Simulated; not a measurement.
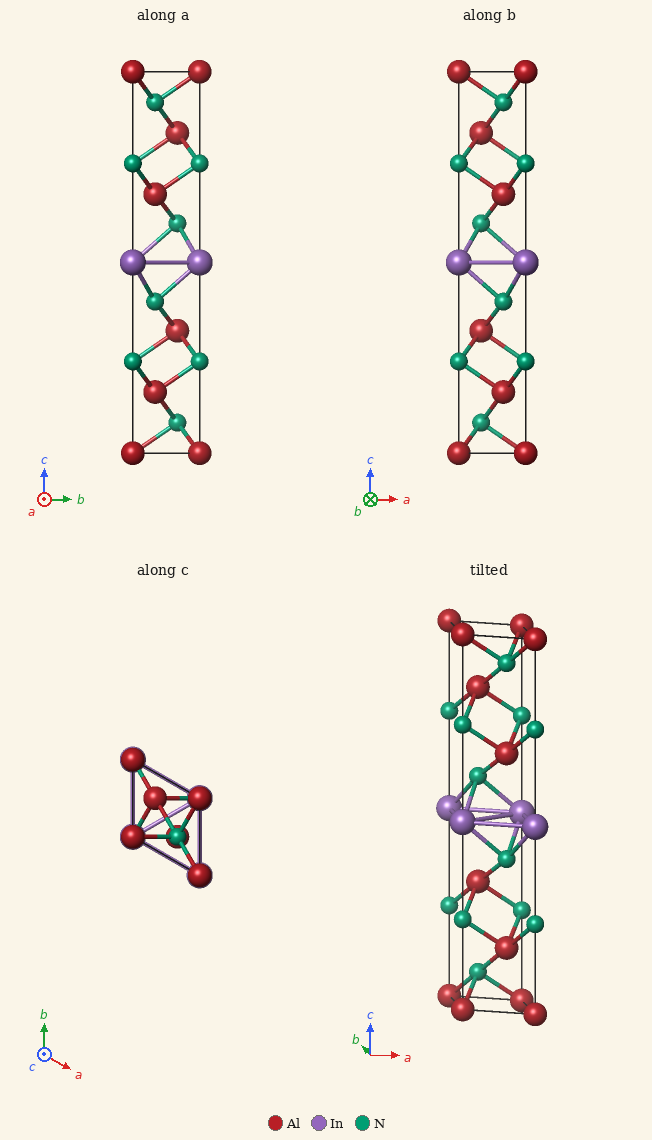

We look at a ball-and-stick model of the crystal along the a axis, along the b axis, along the c axis and slightly off an axis. The conventional unit cell is drawn as a box.

Lattice parameters: a = 2.9522 Å, b = 2.9522 Å, c = 14.5989 Å, α = 90.000°, β = 90.000°, γ = 120.000°.

Question: Write the structure as a CIF with its space group and independent sites, with free fractional coordinates to two decimals.

Answer:
```cif
data_structure
_symmetry_space_group_name_H-M 'P -3 m 1'
_symmetry_Int_Tables_number 164
_cell_length_a 2.9522
_cell_length_b 2.9522
_cell_length_c 14.5989
_cell_angle_alpha 90.000
_cell_angle_beta 90.000
_cell_angle_gamma 120.000
_cell_volume 110.19
loop_
_atom_site_label
_atom_site_type_symbol
_atom_site_symmetry_multiplicity
_atom_site_Wyckoff_symbol
_atom_site_fract_x
_atom_site_fract_y
_atom_site_fract_z
_atom_site_occupancy
Al1 Al 1 a 0.00 0.00 0.00 1
Al2 Al 2 d 0.3333 0.6667 0.84 1
Al3 Al 2 d 0.6667 0.3333 0.68 1
In1 In 1 b 0.00 0.00 0.50 1
N1 N 2 d 0.6667 0.3333 0.92 1
N2 N 2 c 0.00 0.00 0.76 1
N3 N 2 d 0.3333 0.6667 0.60 1
```

Origin of the cell: a structure type filled with these elements by a generator (whether the compound takes this form wasn't checked). The final geometry of a relaxation with the program, DFT PBE, scalar-relativistic, plane waves, PAW is shown.

Timing: a run of the PBE cell relaxation behind this (12 atoms in its input) took 50 s on one thread of Arm Neoverse V1, with a peak memory of 0.45 GiB. The command was `dft run input.yaml --threads 1 --pin off --max-ram 2560MiB --backend cpu --events-out ev --progress --plain --runs-dir out`. The host was shared, so the time is rough. The program was a development build.
